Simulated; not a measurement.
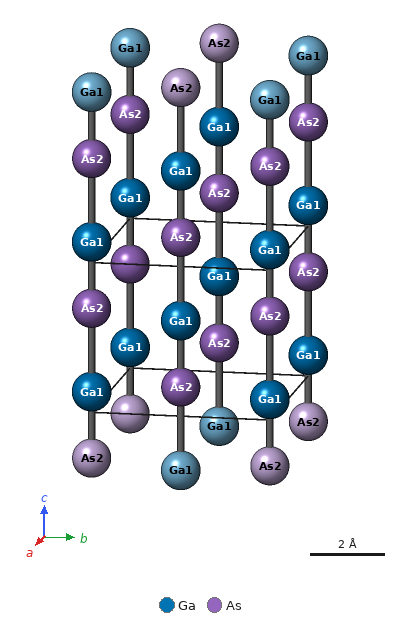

Fig. 1: The structure as given in the input (ball-and-stick view of the cell 2 times as large as that of the calculation, set on its symmetry axes, repeated 1 × 1 × 2, seen slightly off an axis; neighbours outside the cell are drawn fainter; atoms are numbered from 1 in the order of the input).

# Two runs on GaAs

System: GaAs (2 atoms in the cell).
Method of the first run: Kohn-Sham DFT of a periodic cell, PBE with D4, built-in PAW, no spin polarisation.

The structure was made by a generator; it need not be a known phase. Text and figures count atoms from 1; the logs count them from 0 in places.

**Input file, the first run**
```yaml
crystal:
  lattice:
    - [5.45632772, 0.0, 0.0]
    - [0.0, 2.45425787, 2.07716247]
    - [0.0, -2.45425787, 2.07716247]
  atoms:
    - { symbol: Ga, position: [0.0, 0.13800646, 0.13800646] }
    - { symbol: As, position: [0.0, 0.69429999, 0.69429999] }
hamiltonian:
  xc: pbe
  pseudopotentials: { kind: paw }
  dispersion: d4
kpoints:
  mp_grid: { grid: [5, 8, 8] }
scf:
  occupations: { method: fermi_dirac, width: 0.05 }
output:
  forces: true
  stress: true
  eigenvalues: true
relax:
  f_tol: 0.01
  max_steps: 40
  cell: { stress_tol: 0.05 }
```

Command:
```bash
dft run input.yaml --threads 2 --pin off --max-ram 5632MiB --backend cpu --events-out ev --progress --plain --runs-dir out
```

Hardware: 2 threads of Intel Xeon @ 2.70GHz, 189 GiB of memory available, shared host.

**Output, shortened to warnings, some set-up lines, iterations and results (the first run)**
```
Basis set: ecut = 420 eV, 1109 PW (Γ), exchange–correlation on 80×48×48 points (8 copies of the dense FFT grid, shifted against one another)
Symmetry: 4 space group operations
k-points: 63 of 320 (time reversal used)
Initial density: superposition of atomic densities (neutral atoms: chi_scale 0, normalization atom), corrected by the library's trained network
[...]
SCF iter   1: F=—  HF=-8635.639305 eV  |F-HF|=—  |Δ(HF+E_count)|=         —  Δρ=4.33e-3  dr2=9.55e-3  ethr=1.77e-3  ⟨swp⟩=5.9  Hψ=5812  notcnv=0
SCF iter   2: F=—  HF=-8635.639551 eV  |F-HF|=—  |Δ(HF+E_count)|=   2.46e-4  Δρ=1.35e-3  dr2=9.22e-4  ethr=3.41e-5  ⟨swp⟩=2.0  Hψ=2520  notcnv=0
SCF iter   3: F=—  HF=-8635.639277 eV  |F-HF|=—  |Δ(HF+E_count)|=   2.74e-4  Δρ=3.21e-4  dr2=6.71e-5  ethr=3.29e-6  ⟨swp⟩=2.0  Hψ=1716  notcnv=0
SCF iter   4: F=—  HF=-8635.639259 eV  |F-HF|=—  |Δ(HF+E_count)|=   1.80e-5  Δρ=1.73e-4  dr2=1.05e-5  ethr=2.40e-7  ⟨swp⟩=2.0  Hψ=1817  notcnv=0
SCF iter   5: F=—  HF=-8635.639253 eV  |F-HF|=—  |Δ(HF+E_count)|=   5.96e-6  Δρ=4.07e-5  dr2=1.34e-6  ethr=3.73e-8  ⟨swp⟩=2.0  Hψ=1697  notcnv=0
[... 216 lines ...]
SCF iter   4: F=—  HF=-8639.953082 eV  |F-HF|=—  |Δ(HF+E_count)|=   1.18e-6  Δρ=4.20e-6  dr2=2.04e-9  ethr=2.16e-10  ⟨swp⟩=2.0  Hψ=1699  notcnv=0
SCF iter   5: F=—  HF=-8639.953082 eV  |F-HF|=—  |Δ(HF+E_count)|=   3.40e-8  Δρ=5.25e-7  dr2=5.48e-11  ethr=7.28e-12  ⟨swp⟩=2.0  Hψ=1703  notcnv=0
SCF iter   6: F=-8639.953082 eV  HF=-8639.953082 eV  |F-HF|=9.09e-12  |Δ(HF+E_count)|=  2.55e-10  Δρ=1.44e-7  dr2=4.66e-12  ethr=1.00e-12  ⟨swp⟩=5.1  Hψ=4857  notcnv=0
SCF 27 converged in 6 iterations: F = -8639.953082 eV  dr2 = 4.66e-12
relax step  27: F+E_penalty+E_count = -8639.95308195 eV  Δ(F+E_penalty+E_count) = -3.022e-4 eV  max|allowed force component| = 1.474e-5 eV/Å  Δτ_max = 0.0000 Å  P = +0.000 …
basis re-selected at this cell: Δ(F+E_penalty+E_count) = -3.022e-4 eV, ΔP = +0.001 GPa vs the last step (what re-selecting the basis moved, of the pressure what is left beyond the Pulay correction that the steps carried, after the strain that the cell walked since its last selection, with what the …
SCF converged after 6 iterations
Free energy (F): -8639.953082 eV
Harris-Foulkes:  -8639.953082 eV  (|F-HF|=9.09e-12)
Internal energy: -8639.944390 eV  (E = F + TS)
E sigma→0 (E₀):  -8639.948736 eV
Entropy (-TS):   -0.008692 eV (-4.346 meV/atom)
Fermi energy:    10.939207 eV
--- Per-component energies (eV) ---
  E_band       = -248.913859
  E_kinetic    = 218.707388
  E_local      = -3366.450649  (includes V_loc(G=0)·N_el)
  E_nonlocal   = -247.576643
  E_hartree    = 1729.718772
  E_xc         = -148.970874
  E_vxc        = -138.013679  (∫ρ·V_xc dr)
  E_paw        = -3821.544042  (= ΣΔE_a)
  E_vpaw       = -175.017773  (= ΣTr[D̂ρ^β])
  E_aug_tail   = -0.000114  (compensation charges beyond the density's cutoff)
  E_ewald      = -3002.847087
  E_disp       = -0.981142  (pairwise vdW)
  E_smearing   = -0.008692  (= −TS)
  E_closure    = -0.000000  (closes the sum)
  Σ components = -8639.953082   (vs F -8639.953082, Δ=0.00e0)
--- Forces (eV/Å), atoms counted from 1 ---
  atom   1  Ga     0.00000000     0.00000000    -0.00001474
  atom   2  As     0.00000000     0.00000000     0.00001474
  max |Σ_I F_I| component: 6.04e-9 eV/Å
--- Stress (GPa, compression-positive) ---
       -0.006786       0.000000       0.000000
        0.000000       0.010137       0.000000
        0.000000       0.000000      -0.003347
  P = ⅓ Tr σ = 0.0000 GPa (0.000 kbar)
--- Relaxed structure (25 steps of the walk, 23 accepted, 2 SCFs on fresh bases) ---
  F+E_penalty+E_count = -8639.95308195 eV   max|allowed force component| = 1.474e-5 eV/Å   (the final SCF, on the basis selected at the relaxed cell)
  cell:  # Å, volume = 38.0362 Å³
    - [2.5503768046334834, 0.0, 0.0]
    - [0.0, 2.730496014325151, 2.730998566498555]
    - [0.0, -2.730496014325151, 2.730998566498555]
  atoms:
    - { symbol: Ga, position: [0.0, 0.16615369827319398, 0.16615369827319398] }
    - { symbol: As, position: [0.0, 0.6661527517268058, 0.6661527517268058] }
```

The second run used a changed input.

**The two runs side by side**

| quantity | the first run | the second run |
| --- | --- | --- |
| outcome | converged | converged |
| free energy per atom (eV) | −4319.9765 | −4319.4977 |
| energy per atom, smearing taken to zero (eV) | −4319.9744 | −4319.4956 |
| gap on the mesh (eV) | 0.00 | 0.00 |
| pressure (GPa) | 0.00 | 0.00 |
| volume per atom (Å³) | 19.02 | 20.09 |
| largest force (eV/Å) | 0.000 | 0.000 |
| SCF iterations | 172 | 189 |
| irreducible k-points | 63 | 63 |
| wall time (shared host) | 2.4 min | 2.7 min |

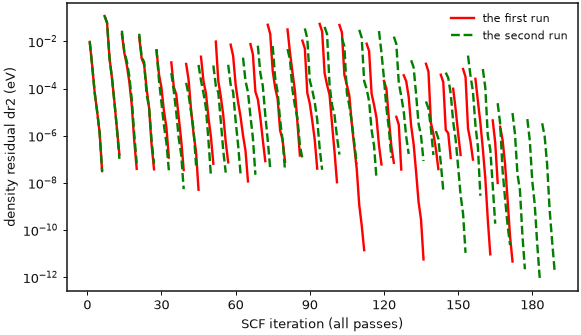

Fig. 2: Convergence of the two runs: density residual dr2 against the SCF iteration. A break in a curve parts two SCF passes. The first run takes 172 iterations in all, and the second run takes 189.

What was changed in the input?

The change (lines with − go, lines with + come):
```diff
-  dispersion: d4
```

The total energies belong to different models, so their difference says nothing on which is more stable or more accurate. The volume per atom goes from 19.02 to 20.09 Å³. The SCF takes 189 iterations over all geometry steps against 172.

**Output, shortened to warnings, some set-up lines, iterations and results (the second run)**
```
Basis set: ecut = 420 eV, 1109 PW (Γ), exchange–correlation on 80×48×48 points (8 copies of the dense FFT grid, shifted against one another)
Symmetry: 4 space group operations
k-points: 63 of 320 (time reversal used)
Initial density: superposition of atomic densities (neutral atoms: chi_scale 0, normalization atom), corrected by the library's trained network
[...]
SCF iter   1: F=—  HF=-8635.009556 eV  |F-HF|=—  |Δ(HF+E_count)|=         —  Δρ=4.33e-3  dr2=9.55e-3  ethr=1.77e-3  ⟨swp⟩=5.9  Hψ=5812  notcnv=0
SCF iter   2: F=—  HF=-8635.009802 eV  |F-HF|=—  |Δ(HF+E_count)|=   2.46e-4  Δρ=1.35e-3  dr2=9.22e-4  ethr=3.41e-5  ⟨swp⟩=2.0  Hψ=2520  notcnv=0
SCF iter   3: F=—  HF=-8635.009528 eV  |F-HF|=—  |Δ(HF+E_count)|=   2.74e-4  Δρ=3.21e-4  dr2=6.71e-5  ethr=3.29e-6  ⟨swp⟩=2.0  Hψ=1716  notcnv=0
SCF iter   4: F=—  HF=-8635.009510 eV  |F-HF|=—  |Δ(HF+E_count)|=   1.80e-5  Δρ=1.73e-4  dr2=1.05e-5  ethr=2.40e-7  ⟨swp⟩=2.0  Hψ=1817  notcnv=0
SCF iter   5: F=—  HF=-8635.009504 eV  |F-HF|=—  |Δ(HF+E_count)|=   5.96e-6  Δρ=4.07e-5  dr2=1.34e-6  ethr=3.73e-8  ⟨swp⟩=2.0  Hψ=1697  notcnv=0
[... 239 lines ...]
SCF iter   4: F=—  HF=-8638.995403 eV  |F-HF|=—  |Δ(HF+E_count)|=   2.85e-6  Δρ=4.14e-6  dr2=7.63e-10  ethr=2.20e-10  ⟨swp⟩=2.0  Hψ=1722  notcnv=0
SCF iter   5: F=—  HF=-8638.995403 eV  |F-HF|=—  |Δ(HF+E_count)|=   3.63e-8  Δρ=3.56e-7  dr2=3.61e-11  ethr=2.72e-12  ⟨swp⟩=2.5  Hψ=1954  notcnv=0
SCF iter   6: F=-8638.995403 eV  HF=-8638.995403 eV  |F-HF|=7.28e-12  |Δ(HF+E_count)|=  2.73e-11  Δρ=9.64e-8  dr2=2.07e-12  ethr=1.00e-12  ⟨swp⟩=5.0  Hψ=4707  notcnv=0
SCF 30 converged in 6 iterations: F = -8638.995403 eV  dr2 = 2.07e-12
relax step  30: F+E_penalty+E_count = -8638.99540328 eV  Δ(F+E_penalty+E_count) = -4.068e-4 eV  max|allowed force component| = 1.360e-5 eV/Å  Δτ_max = 0.0000 Å  P = -0.000 …
basis re-selected at this cell: Δ(F+E_penalty+E_count) = -4.068e-4 eV, ΔP = +0.002 GPa vs the last step (what re-selecting the basis moved, of the pressure what is left beyond the Pulay correction that the steps carried, after the strain that the cell walked since its last selection, with what the …
SCF converged after 6 iterations
Free energy (F): -8638.995403 eV
Harris-Foulkes:  -8638.995403 eV  (|F-HF|=7.28e-12)
Internal energy: -8638.986922 eV  (E = F + TS)
E sigma→0 (E₀):  -8638.991163 eV
Entropy (-TS):   -0.008481 eV (-4.241 meV/atom)
Fermi energy:    10.095639 eV
--- Per-component energies (eV) ---
  E_band       = -269.783504
  E_kinetic    = 217.254334
  E_local      = -3456.751474  (includes V_loc(G=0)·N_el)
  E_nonlocal   = -247.661934
  E_hartree    = 1764.722597
  E_xc         = -148.234089
  E_vxc        = -137.000343  (∫ρ·V_xc dr)
  E_paw        = -3821.539731  (= ΣΔE_a)
  E_vpaw       = -175.069213  (= ΣTr[D̂ρ^β])
  E_aug_tail   = -0.000101  (compensation charges beyond the density's cutoff)
  E_ewald      = -2946.776524
  E_smearing   = -0.008481  (= −TS)
  E_closure    = 0.000000  (closes the sum)
  Σ components = -8638.995403   (vs F -8638.995403, Δ=0.00e0)
--- Forces (eV/Å), atoms counted from 1 ---
  atom   1  Ga     0.00000000    -0.00000000    -0.00001361
  atom   2  As    -0.00000000     0.00000000     0.00001360
  max |Σ_I F_I| component: 7.67e-9 eV/Å
--- Stress (GPa, compression-positive) ---
        0.011971       0.000000       0.000000
        0.000000      -0.024154       0.000000
        0.000000       0.000000       0.011071
  P = ⅓ Tr σ = -0.0004 GPa (-0.004 kbar)
--- Relaxed structure (28 steps of the walk, 28 accepted, 2 SCFs on fresh bases) ---
  F+E_penalty+E_count = -8638.99540328 eV   max|allowed force component| = 1.360e-5 eV/Å   (the final SCF, on the basis selected at the relaxed cell)
  cell:  # Å, volume = 40.1733 Å³
    - [2.5789543184169363, 0.0, 0.0]
    - [0.0, 2.8151891378044036, 2.7666597256639927]
    - [0.0, -2.8151891378044036, 2.7666597256639927]
  atoms:
    - { symbol: Ga, position: [0.0, 0.16615372529606182, 0.16615372529606182] }
    - { symbol: As, position: [0.0, 0.6661527247039383, 0.6661527247039383] }
```
